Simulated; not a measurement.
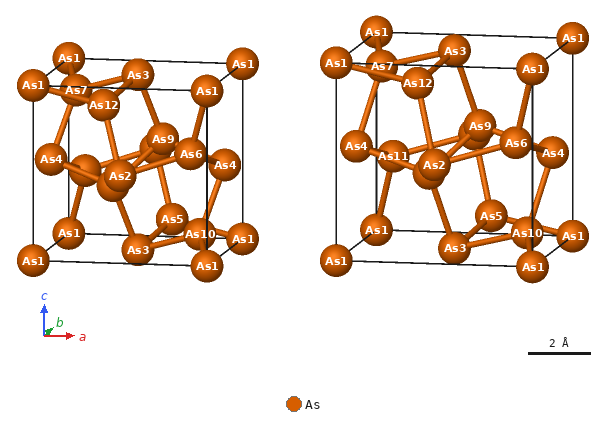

Two geometries of a crystal of As (a generated structure, set up in Pa-3) (coarse preliminary run), drawn at one scale. One is the start of a relaxation, the other its converged end. The picture is a ball-and-stick view of the cell of the calculation, seen slightly off an axis.

These are results of an electronic-structure code, DFT PBE, scalar-relativistic, plane waves, PAW, not measurements. Set-up: plane-wave cutoff 420 eV; k-point mesh 4 × 4 × 4; occupations gaussian; smearing width 0.1 eV; no spin polarisation; cell and atoms relaxed; force threshold 0.04 eV/Å; at most 70 steps.

> Which geometry has the lower energy?

The right one is the relaxed one. After 6 accepted moves (8 points after the start) the energy has fallen by 763 meV per atom. The largest force component goes from 0.3 to 0.0014 eV/Å. Pressure: 47.69 GPa at the start and 0.16 GPa at the end. At 2 points the geometry stayed and the basis and grid were re-selected for the new cell (energy shift of 10.9 meV per atom at most each time). The largest moves relative to the cell, 0.13 Å, are those of As atoms. The volume changes by +44.1 %, with a = b = c 5.723 → 6.464 Å (+13.0 %). Near-neighbour distances that change, for instance: As–As 3.230 → 3.720 Å, As–As 2.383 → 2.721 Å, As–As 2.359 → 2.409 Å. Bond angles that change, for instance: As–As–As 101.4° → 104.1°. The space group stays Pa-3 (No. 205).

Run time: the PBE cell relaxation behind this (12 atoms in its input) took 83 s of wall time on one thread of Intel Xeon 6975P-C (Granite Rapids), with a peak memory of 0.69 GiB. The command was `dft run input.yaml --threads 1 --pin off --max-ram 2560MiB --backend cpu --events-out ev --progress --plain --runs-dir out`. The host was shared, and the program was a development build.
